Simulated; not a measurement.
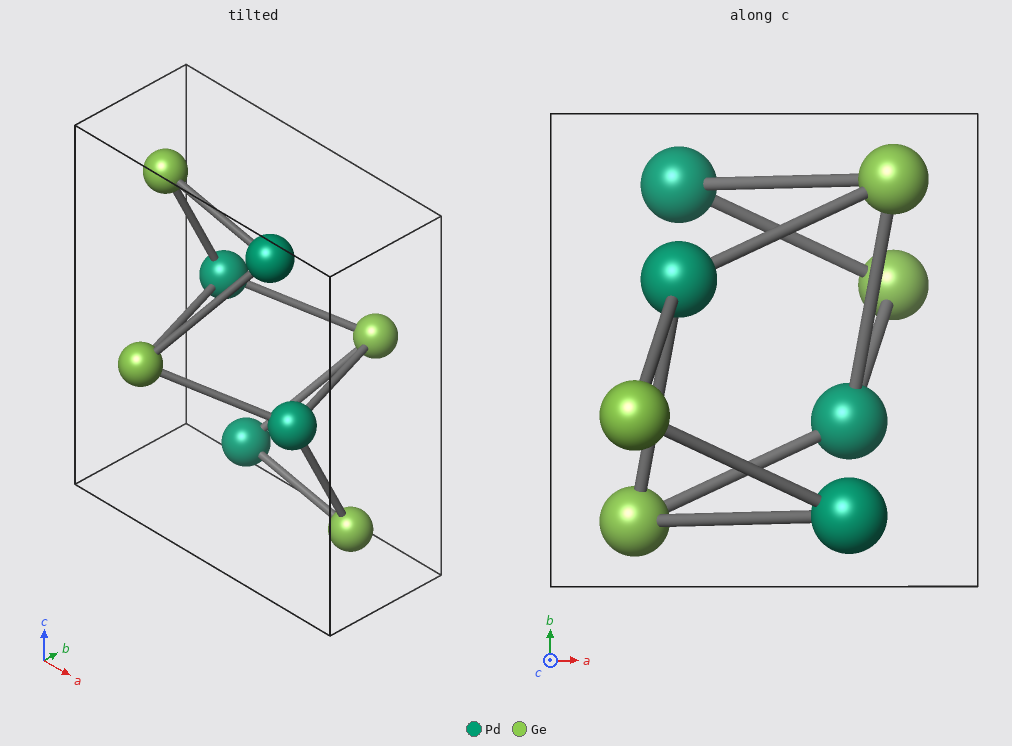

A ball-and-stick rendering, viewed slightly off an axis and along the c axis. Atoms at the boundary of the conventional unit cell (the box) are drawn once for each face, edge or corner they touch. Cell: a = 4.74 Å, b = 4.72 Å, c = 5.72 Å, α = 90.00°, β = 115.92°, γ = 90.00°.

The picture shows a generated cell, made by putting these elements into a known structure type (the compound may or may not exist in this form); the geometry isn't optimised. It went into a calculation with the program.

Q: Describe the crystal.

A: Formula: GePd. Its lattice is primitive monoclinic, its space group P2_1/c (No. 14). With Z = 4, the cell contains 4 Ge, 4 Pd. The neighbours of Pd are seven Ge at about 2.4 to 2.8 Å. Each Ge has seven Pd at about 2.4 to 2.8 Å. Some metal-metal contacts may not be counted. The bonds build a three-dimensional framework.

Computed with an electronic-structure code, DFT, PAW plane waves, PBE, spin-orbit. Settings: 420 eV cutoff, k-points about 0.36 Å⁻¹ apart, Fermi-Dirac smearing of 0.1 eV, no moments seeded, so the run stays non-magnetic, spinor wavefunctions.

Q: Is it conducting or gapped at this level?

A: No gap: in this calculation bands cross the Fermi level.

Q: List the Bader charges.

A: Ge +0.38 e; Pd -0.38 e.

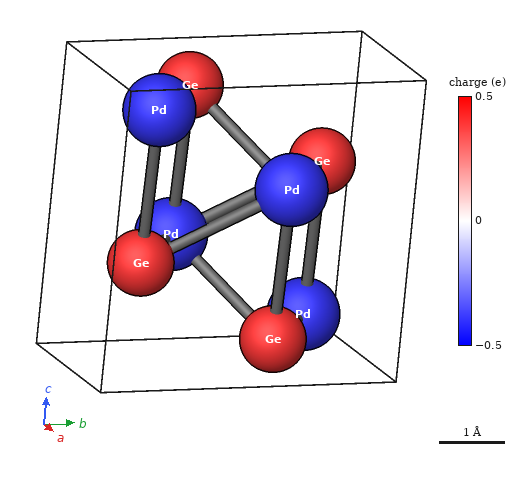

The atoms coloured by those charges. The run's cell of 8 atoms is drawn, so axes and origin can differ from the first picture.

Q: Is this the optimised geometry for these settings?

A: No. The largest force is 1.50 eV/Å, on Ge. The pressure is 22.6 GPa, so the cell would expand.

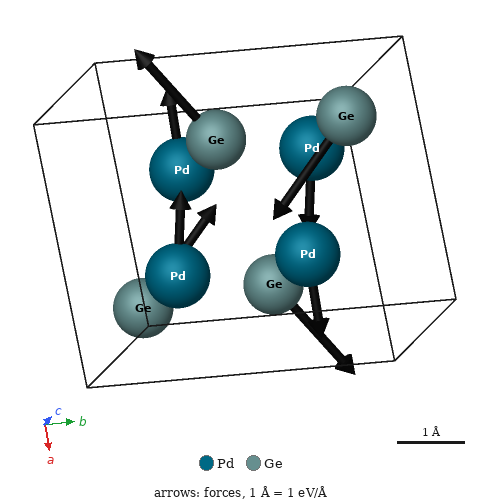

The forces as arrows. The run's cell of 8 atoms is drawn, so axes and origin can differ from the first picture.

Timing: the run behind this (8 atoms in its input) took 2.1 min of wall time on 4 threads (processor not recorded). The program was a development build.
